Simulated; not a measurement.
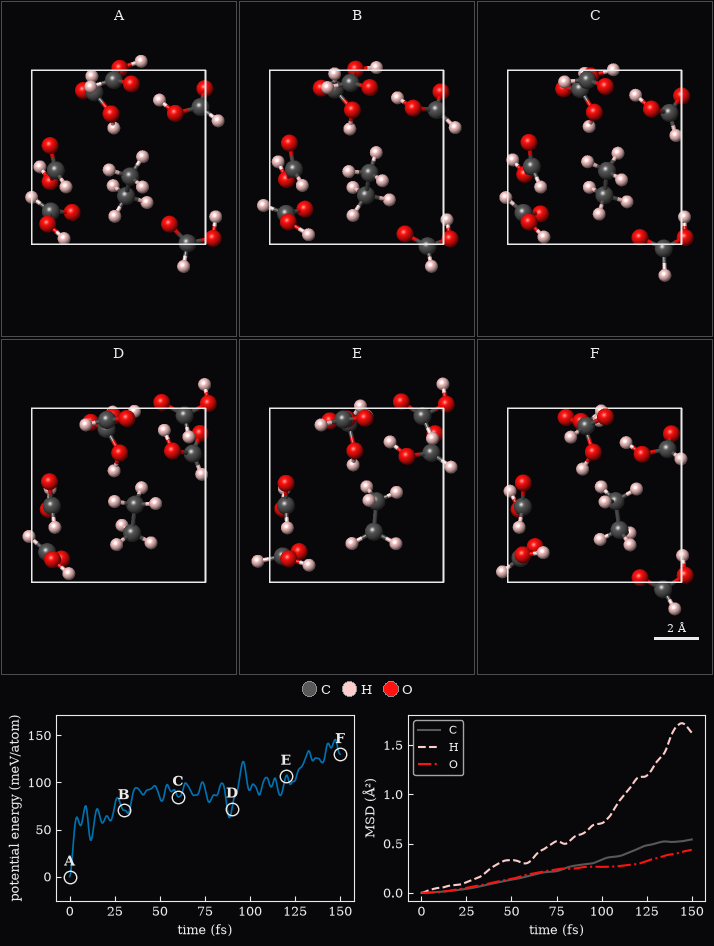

A Born-Oppenheimer molecular dynamics run of a periodic cell with 1 C2H6 + 6 HCOOH at 0.984 g/cm³, 150 fs long. Frames (A at 0 fs, B at 30 fs, C at 60 fs, D at 90 fs, E at 120 fs, F at 150 fs) and the history of the run. Style: ball-and-stick. Shown: the simulation cell, along the b axis. Atoms that leave the cell re-enter on the other side.

These are results of an electronic-structure code, DFT LDA, scalar-relativistic, plane waves, PAW, not measurements. Run with plane-wave cutoff 420 eV; k-point mesh 1 × 1 × 1; Fermi-Dirac smearing 0.05 eV; Langevin thermostat (NVT); set temperature 1000 K; time step 0.5 fs; friction 0.02 per fs.

What happens in this trajectory?

Answer. The mean temperature in the second half is 913 K (standard deviation 122 K). The potential energy still changes at the end, so equilibrium isn't shown. The potential energy in the second half lies on average 105 meV per atom above the first frame. Root-mean-square distances from the starting positions over the second half, with the common drift of all atoms taken out: H 1.01 Å, C 0.63 Å, O 0.55 Å. The heavy atoms stay within a fraction of a molecule's size of their starting places, while the hydrogen atoms travel further, as molecules turn; so short a run doesn't tell a liquid from a solid.

Limits of the set-up: the periodic images lie only 8.0 Å apart, so the values are limited by the cell's size.

Cost: 12 min on 1 thread of Arm Neoverse V1, with other jobs on the host, peak memory 0.45 GiB.
